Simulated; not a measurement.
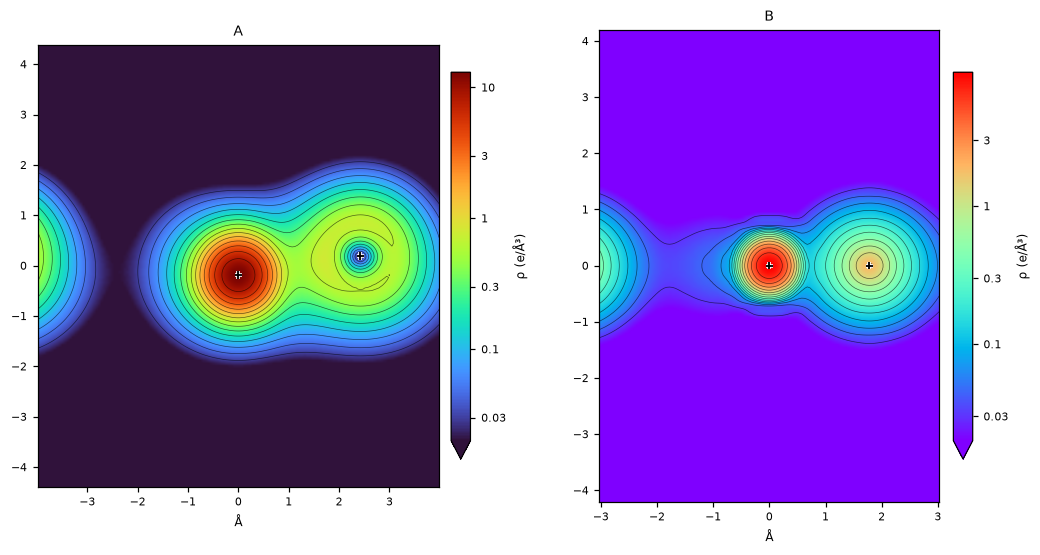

The valence pseudo-density of 2 systems, each on a plane through atoms (crosses mark nuclei in the plane).

The calculation used an electronic-structure code, DFT, HSE06, plane waves, PAW.

System 1: LiH (slab), the (110) plane of the calculation cell, a cut from vacuum to vacuum. Started from the honeycomb monolayer prototype, which need not be the ambient phase.

```
Li H
1.0
     3.08758    0.00000    0.00000
    -1.54379    2.67392    0.00000
     0.00000    0.00000   24.60000
Li H
1 1
Direct
  0.33333 0.66667 0.33333
  0.66667 0.33333 0.33333
```

System 2: InP (slab), the (110) plane of the calculation cell, a cut from vacuum to vacuum. Started from the honeycomb monolayer prototype, which need not be the ambient phase.

```
In P
1.0
     4.19719    0.00000    0.00000
    -2.09859    3.63487    0.00000
     0.00000    0.00000   24.60000
In P
1 1
Direct
  0.33333 0.66667 0.32572
  0.66667 0.33333 0.34095
```

Q: Which map belongs to which system?

A: Panel A is system 2, InP: the plane holds In and P. In–P (2.45 Å): the density is about 0.52 e/Å³ at the midpoint. Panel B is system 1, LiH: the plane holds Li and H. Li–H (1.78 Å): ρ is about 0.19 e/Å³ halfway.

Wall-clock times with 2 atoms in the input: HSE06 single point, 7.3 s; HSE06 relaxation, 70 s. They ran on one NVIDIA H100 GPU, with 2 threads of AMD EPYC 7R13 (Zen 3). This isn't a like-for-like benchmark. The hosts were shared, so the times are rough. The program was a development build.
